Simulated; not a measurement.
# Lattice dynamics of SiC (Moissanite, P6_3mc)

Wanted: phonon frequencies of SiC (Moissanite, P6_3mc) and what follows from them.

Program: an electronic-structure code. Level of theory: DFT LDA, scalar-relativistic, plane waves, PAW. Results are calculated unless marked as measured.

## 1. Set-up

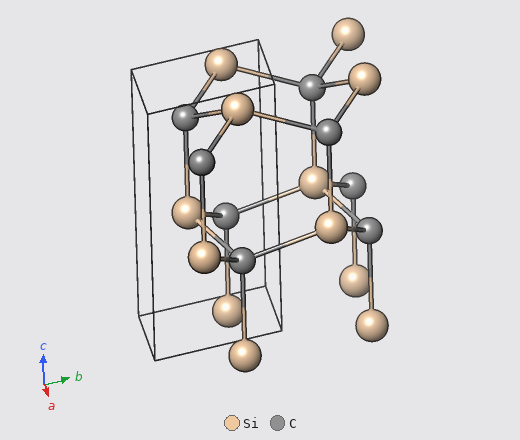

Start, viewed slightly off an axis; silicon light orange, carbon grey. 2×2×1 cells are drawn. Some periodic images of atoms are drawn too.

Structure file:

```cif
data_structure
_symmetry_space_group_name_H-M 'P6_3mc'
_symmetry_Int_Tables_number 186
_cell_length_a 3.0760
_cell_length_b 3.0760
_cell_length_c 5.0480
_cell_angle_alpha 90.000
_cell_angle_beta 90.000
_cell_angle_gamma 120.000
_cell_volume 41.36
loop_
_atom_site_label
_atom_site_type_symbol
_atom_site_symmetry_multiplicity
_atom_site_Wyckoff_symbol
_atom_site_fract_x
_atom_site_fract_y
_atom_site_fract_z
_atom_site_occupancy
Si1 Si 2 b 0.33333 0.66667 0.00000 1
C1 C 2 b 0.33333 0.66667 0.38500 1
```

## 2. Coarse relaxation

A rough relaxation comes first, because large forces or stress need no tight tolerances yet.

input.yaml

```yaml
crystal:
  lattice:
    - [3.076, 0.0, 0.0]
    - [-1.538, 2.663894142, 0.0]
    - [0.0, 0.0, 5.048]
  atoms:
    - { symbol: Si, position: [0.3333333333, 0.6666666667, 0.0] }
    - { symbol: Si, position: [0.6666666667, 0.3333333333, 0.5] }
    - { symbol: C, position: [0.3333333333, 0.6666666667, 0.385] }
    - { symbol: C, position: [0.6666666667, 0.3333333333, 0.885] }
kpoints:
  mp_grid: { grid: [9, 9, 4] }
hamiltonian:
  xc: lda
scf:
  occupations: { method: gaussian, width: 0.1 }
output:
  forces: true
  stress: true
  eigenvalues: true
relax:
  adjacent_minimum: "off"
  f_tol: 0.05
  max_steps: 80
  cell: { stress_tol: 0.5 }
```

Command:

```sh
> dft run input.yaml --threads 4 --pin off --max-ram 7168MiB --backend cpu --events-out ev --progress --plain --runs-dir out
```

Numbers of over 12 decimals in the logs are rounded to 6 here.

The log of the run:

```text
The last accepted step is kept in <dir> (removed where the run ends without a failure and the disk answers)
Engine: dft, aarch64-unknown-linux-gnu
Pseudopotentials: kind: paw
Pseudopotential: Si, paw, valence charge 4, recommended cutoff 420 eV (normal), Si.paw
Pseudopotential: C, paw, valence charge 4, recommended cutoff 420 eV (normal), C.paw
Functional definition: SPW92
  exchange = slater_x
[...]
cell:  # Å, volume = 40.5829 Å³
    - [3.056766, 0.0, 0]
    - [-1.528383, 2.647237, 0]
    - [0, 0, 5.015201]
  atoms:
    - { symbol: Si, position: [0.333333, 0.666667, 0.00456148] }
    - { symbol: Si, position: [0.666667, 0.333333, 0.504561] }
    - { symbol: C, position: [0.333333, 0.666667, 0.380439] }
    - { symbol: C, position: [0.666667, 0.333333, 0.880439] }
[key lines of the parts left out:]
SCF converged after 4 iterations
Free energy (F): -1704.392645 eV
Fermi energy:    10.703569 eV
P = ⅓ Tr σ = -0.0283 GPa (-0.283 kbar)
```

The job ended after 6.7 s (4 threads of Arm Neoverse N1, shared host; peak memory 0.31 GiB; 20 s of CPU time).

Step by step:

```csv
step,energy less that of the first step (eV),largest force component (eV/Å),pressure (GPa),volume (Å³)
1,0.0000,0.7310,-3.98,41.36
2,-0.0297,0.4331,-1.81,40.95
3,-0.0433,0.1633,1.23,40.38
4,-0.0473,0.0019,0.04,40.58
5*,-0.0455,0.0018,-0.03,40.58
```

Relaxation steps marked * repeat the geometry before them on a plane-wave basis chosen anew for their cell, so energy and pressure can jump there.

The run keeps the 12 symmetry operations that it works with, so distortions that break them were not tested.

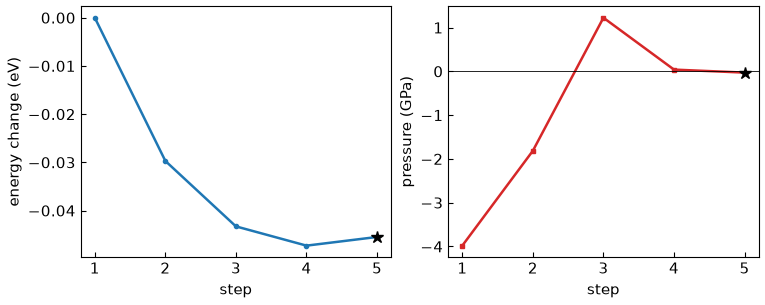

Energy and pressure along the relaxation. Stars mark steps on a basis chosen anew.

```csv
"conventional cell, symmetrised",before,after,change
a (Å),3.076,3.057,-0.6 %
b (Å),3.076,3.057,-0.6 %
c (Å),5.048,5.015,-0.6 %
volume (Å³/atom),10.34,10.15,-1.9 %
```

The atoms that moved most (Å, as changes of fractional coordinates times the final cell):

```csv
atom,dx,dy,dz,length
Si2,0.000,0.000,0.023,0.023
C3,0.000,0.000,-0.023,0.023
C4,0.000,0.000,-0.023,0.023
Si1,0.000,0.000,0.023,0.023
```

The relaxed structure:

```xyz
4
Lattice="3.0568 0.0000 0.0000 -1.5284 2.6472 0.0000 0.0000 0.0000 5.0152" Properties=species:S:1:pos:R:3 pbc="T T T"
Si    0.0000    1.7648    0.0229
Si    1.5284    0.8824    2.5305
C     0.0000    1.7648    1.9080
C     1.5284    0.8824    4.4156
```

A gap read on the k-mesh alone can miss the band edges.

Numbers from this step:

```yaml
pressure: -0.02835 GPa
gap_on_the_k_mesh: 2.135 eV
volume_per_atom: 10.15 Å³
direct_gap_on_mesh: 3.954 eV
```

In this step the volume went from 10.34 to 10.15 Å³/atom.

## 3. Bringing the structure to rest

The cell and atoms are relaxed, since residual forces and stress would shift the frequencies.

input.yaml

```yaml
crystal:
  lattice:
    - [3.0567655217, 0.0, 0.0]
    - [-1.5283827609, 2.6472365952, 0.0]
    - [0.0, 0.0, 5.0152012557]
  atoms:
    - { symbol: Si, position: [0.3333333333, 0.6666666667, 0.0045614753] }
    - { symbol: Si, position: [0.6666666667, 0.3333333333, 0.5045614753] }
    - { symbol: C, position: [0.3333333333, 0.6666666667, 0.3804385247] }
    - { symbol: C, position: [0.6666666667, 0.3333333333, 0.8804385247] }
kpoints:
  mp_grid: { grid: [9, 9, 6] }
hamiltonian:
  xc: lda
scf:
  occupations: { method: gaussian, width: 0.02 }
output:
  forces: true
  stress: true
  eigenvalues: true
relax:
  adjacent_minimum: "off"
  f_tol: 0.005
  max_steps: 80
  cell: { stress_tol: 0.05 }
```

The log of the run:

```text
[...]
Crystal: 4 atoms, lattice volume = 40.583 Å³
Basis set: ecut = 420 eV, 785 PW (Γ)
Bands: 12, of which v1, the nominal top of the filled ones, is band 8 counted from 1 (7 counted from 0)
Symmetry: 12 space group operations
[...]
k-points: 48 of 486 (time reversal used)
[...]
--- Relaxed structure (2 steps of the walk, 2 accepted, 1 SCFs on fresh bases) ---
[...]
cell:  # Å, volume = 40.5803 Å³
    - [3.056361, 2.8863761482709374e-11, 0]
    - [-1.528181, 2.646886, 0]
    - [0, 0, 5.016201]
  atoms:
    - { symbol: Si, position: [0.333333, 0.666667, 0.00459697] }
    - { symbol: Si, position: [0.666667, 0.333333, 0.504597] }
    - { symbol: C, position: [0.333333, 0.666667, 0.380403] }
    - { symbol: C, position: [0.666667, 0.333333, 0.880403] }
[key lines of the parts left out:]
SCF converged after 4 iterations
Free energy (F): -1704.392124 eV
Fermi energy:    10.703921 eV
P = ⅓ Tr σ = -0.0127 GPa (-0.127 kbar)
```

Run time: 4.7 s. Hardware: 4 threads; peak memory 0.33 GiB.

Little changed from the start: no atom moved by 0.005 Å and no cell edge by 0.1 %.

This step gave:

```yaml
pressure: -0.01268 GPa
gap_on_the_k_mesh: 2.131 eV
direct_gap_on_mesh: 3.956 eV
```

In this step the volume went from 10.15 to 10.15 Å³/atom.

## 4. Relaxing to small forces for the phonons

Phonons need a cell at rest on their own settings, so the relaxation is repeated with tight tolerances on forces and stress, using the mesh and the filling of the phonon run that follows.

input.yaml

```yaml
crystal:
  lattice:
    - [3.056361135, 0.0, 0.0]
    - [-1.5281805675, 2.646886386, 0.0]
    - [0.0, 0.0, 5.0162014915]
  atoms:
    - { symbol: Si, position: [0.3333333333, 0.6666666667, 0.0045969707] }
    - { symbol: Si, position: [0.6666666667, 0.3333333333, 0.5045969707] }
    - { symbol: C, position: [0.3333333333, 0.6666666667, 0.3804030293] }
    - { symbol: C, position: [0.6666666667, 0.3333333333, 0.8804030293] }
kpoints:
  mp_grid: { grid: [9, 9, 6] }
hamiltonian:
  xc: lda
scf:
  occupations: { method: fixed }
output:
  forces: true
  stress: true
  eigenvalues: true
  write_density: true
  write_potential: true
  elf: true
  volumetric_format: npy
relax:
  adjacent_minimum: "off"
  f_tol: 0.001
  max_steps: 60
  cell: { stress_tol: 0.01 }
```

The log of the run:

```text
[...]
Crystal: 4 atoms, lattice volume = 40.580 Å³
Basis set: ecut = 420 eV, 785 PW (Γ)
Bands: 12, of which v1, the nominal top of the filled ones, is band 8 counted from 1 (7 counted from 0)
Symmetry: 12 space group operations
[...]
k-points: 48 of 486 (time reversal used)
[...]
--- Relaxed structure (2 steps of the walk, 2 accepted, 1 SCFs on fresh bases) ---
[...]
cell:  # Å, volume = 40.5791 Å³
    - [3.056438, 0.0, 0]
    - [-1.528219, 2.646953, 0]
    - [0, 0.0, 5.015803]
  atoms:
    - { symbol: Si, position: [0.333333, 0.666667, 0.00458757] }
    - { symbol: Si, position: [0.666667, 0.333333, 0.504588] }
    - { symbol: C, position: [0.333333, 0.666667, 0.380412] }
    - { symbol: C, position: [0.666667, 0.333333, 0.880412] }
[key lines of the parts left out:]
SCF converged after 4 iterations
Free energy (F): -1704.392141 eV
Fermi energy:    9.638661 eV
P = ⅓ Tr σ = -0.0060 GPa (-0.060 kbar)
```

Run time: 5.1 s. Hardware: 4 threads; peak memory 0.33 GiB; 15 s of CPU time.

Little changed from the start: no atom moved by 0.005 Å and no cell edge by 0.1 %.

Numbers from this step:

```yaml
pressure: -0.005997 GPa
gap_on_the_k_mesh: 2.132 eV
volume_per_atom: 10.14 Å³
```

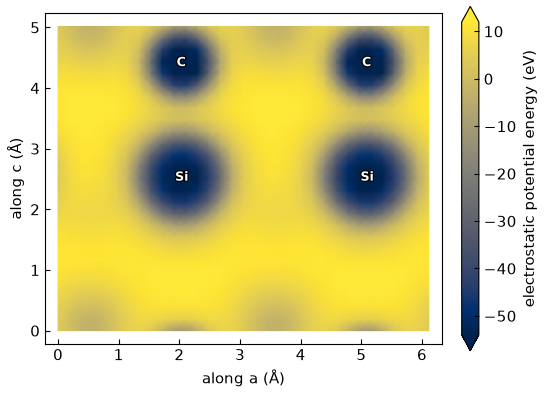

Electrostatic potential energy in the ac plane at fractional y = 0.333, with atoms of Si and C within 0.2 Å of it. With pseudopotentials it is smooth inside the atoms' cores, unlike the true potential.

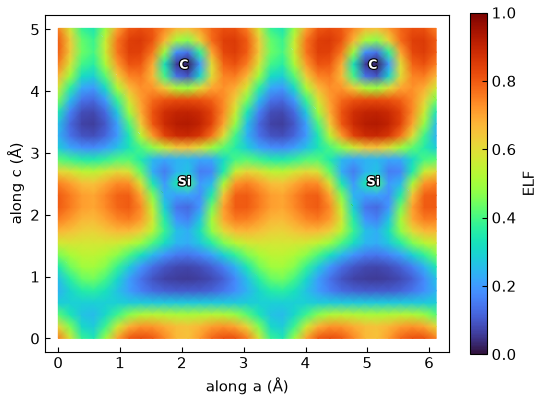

ELF in the ac plane at fractional y = 0.333, with atoms of Si and C within 0.2 Å of it. It is the smooth field of the valence electrons, not physical close to the nuclei.

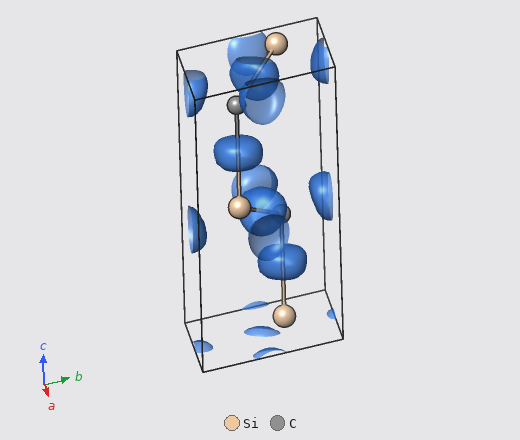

Surface of ELF = 0.85.

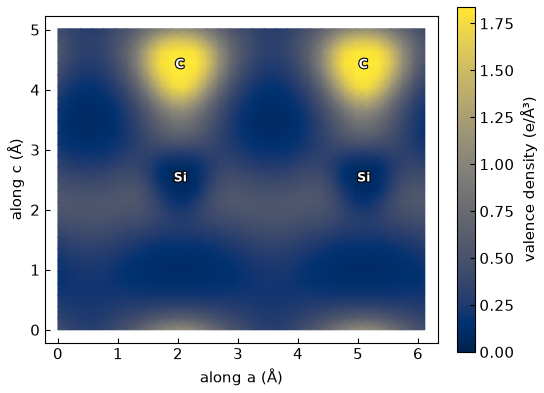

Valence density in the ac plane at fractional y = 0.333, with atoms of Si and C within 0.2 Å of it. It is the smooth field of the valence electrons, not physical close to the nuclei.

The largest force component left is 0.60 meV/Å and the pressure is -0.006 GPa, within the tolerances set. The cell now holds 10.14 Å³/atom.

(Part 1 of 2 ends here.)

[Logs are printed without paths, hosts, clocks, repeated set-up lines and the standing remarks that a program may print on its own settings, such as how far it seeks lower states.]

[Hosts, paths, dates, database ids (printed as entryN), source tags and the programs' standing remarks are cut or masked in the printed files.]
